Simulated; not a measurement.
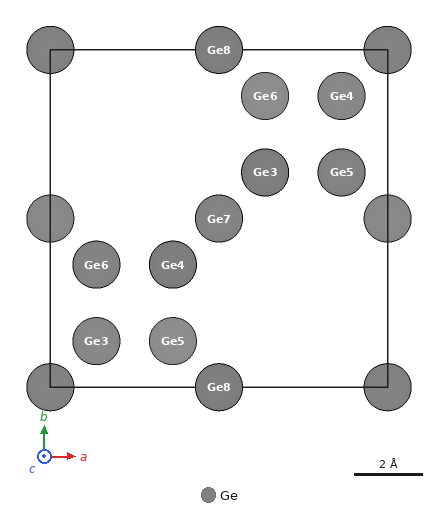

Starting structure of a crystal of Ge (a generated structure, set up in I4_122). The picture is a spheres-only view of the conventional cell (2 times the calculation's cell), seen along the c axis. Lengths and directions refer to the drawn axes.

These are results of DFT PBE, scalar-relativistic, plane waves, PAW, not measurements.

Input
```yaml
crystal:
  lattice:
    - [-4.9772233512, 4.9772233512, 2.7895707743]
    - [4.9772233512, -4.9772233512, 2.7895707743]
    - [4.9772233512, 4.9772233512, -2.7895707743]
  atoms:
    - { symbol: Ge, position: [0.7871146918, 0.7871146918, 0.0] }
    - { symbol: Ge, position: [0.5371146918, 0.0371146918, 0.5] }
    - { symbol: Ge, position: [0.6366301557, 0.6366301557, 0.2732603114] }
    - { symbol: Ge, position: [0.3633698443, 0.3633698443, 0.7267396886] }
    - { symbol: Ge, position: [0.3866301557, 0.6133698443, 0.5] }
    - { symbol: Ge, position: [0.1133698443, 0.8866301557, 0.5] }
    - { symbol: Ge, position: [0.2128853082, 0.2128853082, 0.0] }
    - { symbol: Ge, position: [0.9628853082, 0.4628853082, 0.5] }
basis:
  ecutwfc: 420
kpoints:
  mp_grid: { grid: [8, 8, 8] }
hamiltonian:
  xc: pbe
scf:
  occupations: { method: gaussian, width: 0.1 }
output:
  forces: true
  stress: true
  eigenvalues: true
relax:
  adjacent_minimum: "off"
  f_tol: 0.01
  max_steps: 80
  cell: { stress_tol: 0.05 }
```

Launched with:
```bash
dft run input.yaml --threads 1 --pin off --max-ram 2560MiB --backend cpu --events-out ev --progress --plain --runs-dir out
```

Q: What does the optimiser find from here?

A: Over 2 accepted moves (3 points after the start) the energy falls by 0.3 meV per atom. The largest force component goes from 0.068 to 0.0092 eV/Å. Pressure: −0.05 GPa at the start and 0.01 GPa at the end. At 1 point the geometry stayed and the basis and grid were re-selected for the new cell (energy shift of less than 0.05 meV per atom at most each time). The atoms keep their places relative to the cell (all moves are under 0.005 Å). The drawn cell changes as follows: a = b 9.954 → 9.889 Å (−0.7 %), c 5.579 → 5.606 Å (+0.5 %); the volume changes by −0.8 %. Some distances before and after: Ge1–Ge7 2.375 → 2.385 Å, Ge3–Ge5 2.653 → 2.644 Å. The space group stays I4_122 (No. 98).

Step by step:

| step | E − E(0), meV/atom | largest force component, eV/Å | pressure, GPa | volume, Å³/atom | note |
| --- | --- | --- | --- | --- | --- |
| 0 | 0.00 | 0.0675 | -0.05 | 34.553 |  |
| 1 | -0.29 | 0.0210 | -0.04 | 34.422 |  |
| 2 | -0.38 | 0.0092 | 0.01 | 34.267 |  |
| 3 | -0.35 | 0.0092 | 0.01 | 34.267 | same geometry, new basis |

The structure at the end:

```
Ge
1.0
    -4.94451    4.94451    2.80325
     4.94451   -4.94451    2.80325
     4.94451    4.94451   -2.80325
Ge
8
Direct
  0.78729 0.78729 0.00000
  0.53729 0.03729 0.50000
  0.63666 0.63666 0.27331
  0.36334 0.36334 0.72669
  0.38666 0.61334 0.50000
  0.11334 0.88666 0.50000
  0.21271 0.21271 0.00000
  0.96271 0.46271 0.50000
```

Timing: the PBE cell relaxation behind this (8 atoms in its input) took 12 min on one thread of Arm Neoverse N1, with a peak memory of 1.1 GiB. The host was shared, so the time is rough. The program was a development build.
